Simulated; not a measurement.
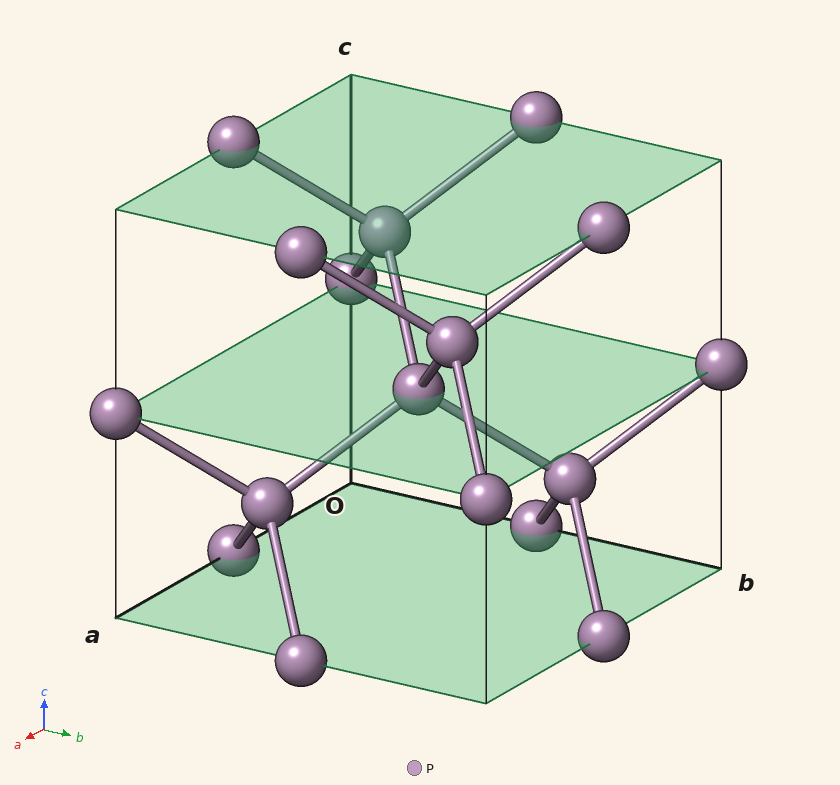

For P, the geometry relaxed with DFT, revPBE, plane waves (420 eV) with PAW, scalar-relativistic; the starting structure was generated, so it need not be a known form of this composition: every member of one family of equally spaced planes, hx + ky + lz = a whole number, that cuts the unit cell is shaded (one member passes through the origin O). All values are computed from the atomic coordinates in the standard setting (tolerance 0.002 Å).

a = 5.523 Å, b = 5.523 Å, c = 5.523 Å, α = 90.00°, β = 90.00°, γ = 90.00°.

Q: What are the Miller indices?

A: (0 0 2); the opposite sign names the same planes. The member next to the origin meets the axes a never, b never, c at 1/2.

Q: What is the spacing?

A: d = 2.762 Å.

Q: Which atoms of the cell lie in these planes (within 0.03 Å)?

A: 4 of the 8 P.

Q: The space group is No. 227, Fd-3m, origin choice 1. How many reflections hkl are equivalent to this one (itself included), and does it occur?

A: 6 reflections are equivalent in the Laue class m-3m. The reflection is systematically absent, by a glide plane.

Cost: the revPBE relaxation behind this (2 atoms in its input) took 2.1 s on 2 threads (processor not recorded). The program was a development build.
